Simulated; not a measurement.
Consider Mo.

```
Mo
1.0
     2.74366    0.00000    0.00000
    -1.37183    2.37608    0.00000
     0.00000    0.00000   11.95384
Mo
5
Direct
  0.66667 0.33333 0.80112
  0.00000 0.00000 0.00000
  0.33333 0.66667 0.19888
  0.66667 0.33333 0.39905
  0.33333 0.66667 0.60095
```

Space group P-3m1; a generated structure, not necessarily the stable one; computed without spin polarisation.

All numbers below come from an electronic-structure code, DFT PBEsol, scalar-relativistic, plane waves, PAW.

**Predict the valence pseudo-density and electron localisation function between the atoms.**

Mo–Mo (2.74 Å): the density is about 0.37 e/Å³ at the midpoint; the ELF is about 0.30 at the midpoint; no localised pair shows between them.

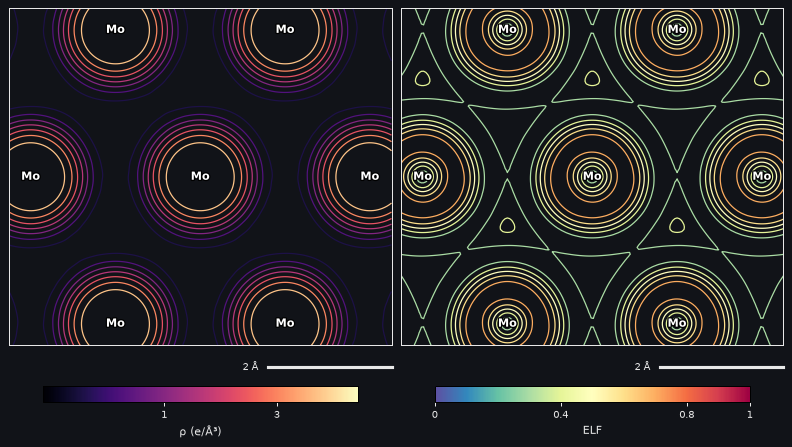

Computed valence pseudo-density and electron localisation function on the (001) plane of the conventional cell, in this order. 

Cost: the PBEsol cell relaxation behind this (5 atoms in its input) needed 2 min on one thread of AMD EPYC 7R13 (Zen 3). The host was shared, and the program was a development build.
